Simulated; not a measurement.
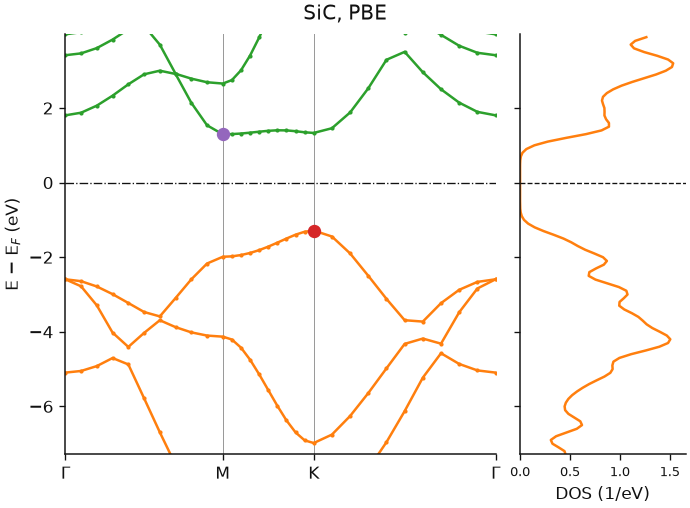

Write a caption that states what the plot shows.

Band structure and density of states of a single layer of SiC, 2 atoms in the cell, relaxed with r2SCAN. PBE, built-in PAW set, no spin polarisation, no spin-orbit coupling, 12×12×1 k mesh, 420 eV cutoff, Fermi-Dirac smearing of 0.02 eV. Energies are counted from the Fermi level. The DOS curve is built from the levels of the k mesh with Gaussians 0.55 eV wide, which also blur the band edges; ripples of that width can come from the mesh.

The material is gapped. The gap along this path is 2.58 eV, from the valence-band top at K to the conduction-band bottom at M; the smallest direct gap, at K, is only slightly larger at 2.62 eV. At K the lowest conduction band lies only 0.04 eV higher. The top valence level at K is a single band, not degenerate (spin aside). The top valence band spans 2.4 eV and the lowest conduction band 2.2 eV. The direct gaps are 4.40 eV at Γ, 2.62 eV at K and 3.28 eV at M.

LDA, GGA and most meta-GGA functionals understate gaps. The sheet was built from a prototype and needn't be a known or stable phase.

Time and hardware: the PBE band structure behind this (2 atoms in its input) took 3 s of wall time on 2 threads of AMD EPYC 7R13 (Zen 3), with a peak memory of 0.56 GiB. Launch command: `dft run input.yaml --threads 2 --pin off --max-ram 29491MiB --backend cpu --events-out ev --progress --plain --runs-dir out`. The host was shared with other jobs. The program was a development build.
